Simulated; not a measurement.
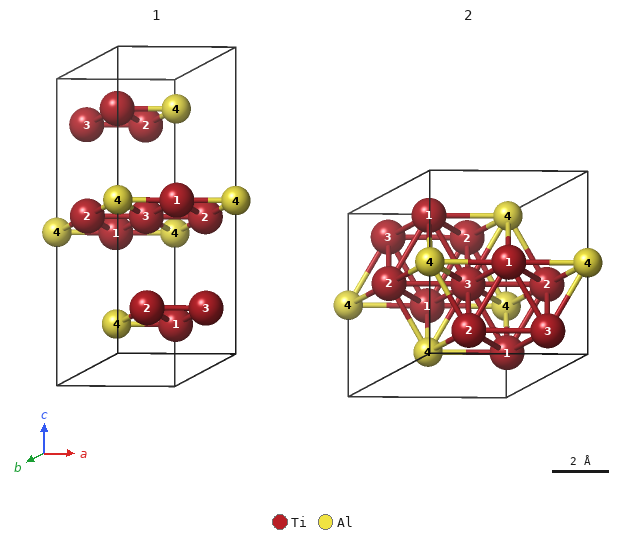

Two geometries of crystalline Ti3Al (a generated structure, set up in R-3m) (coarse preliminary run), drawn at one scale. One is the start of a relaxation, the other its converged end. A ball-and-stick model of the conventional cell (3 times the calculation's cell), seen from a free direction. Lengths and directions refer to the drawn axes.

Theory: DFT PBE, scalar-relativistic, plane waves, PAW. Settings: plane-wave cutoff 420 eV; k-point mesh 6 × 6 × 6; occupations gaussian; smearing width 0.1 eV; no spin polarisation; cell and atoms relaxed; force threshold 0.04 eV/Å; at most 70 steps.

Question: Which geometry has the lower energy?

Answer: Structure 2 is the relaxed one. After 13 accepted moves (15 points after the start) the energy has fallen by 15.322 eV per cell of the calculation. All forces vanish by symmetry, so only the cell relaxes. Pressure: 77.90 GPa at the start and 0.06 GPa at the end. At 2 points the geometry stayed and the basis and grid were re-selected for the new cell (energy shift of 0.586 eV per cell of the calculation at most each time). No atom moves by more than 0.005 Å relative to the cell. The drawn cell changes as follows: a = b 4.281 → 5.728 Å (+33.8 %), c 11.764 → 7.015 Å (−40.4 %); the volume changes by +6.8 %. Among the contacts that change: Ti1–Al4 4.111 → 2.864 Å, Ti1–Ti2 4.111 → 2.864 Å, Ti1–Ti2 (another image) 2.140 → 2.864 Å, Ti1–Al4 (another image) 2.140 → 2.864 Å. New near contacts form: Ti1–Al4 (4.11 → 2.86 Å), Ti1–Ti2 (4.11 → 2.86 Å), Ti1–Ti3 (4.11 → 2.86 Å), Ti2–Al4 (4.11 → 2.86 Å). The space group (tolerance 0.01 Å) goes from R-3m (No. 166) to Pm-3m (No. 221). The run took 25 s on 1 thread of Intel(R) Xeon(R) Platinum 8559C (Emerald Rapids), with other jobs on the host, peak memory 0.42 GiB.
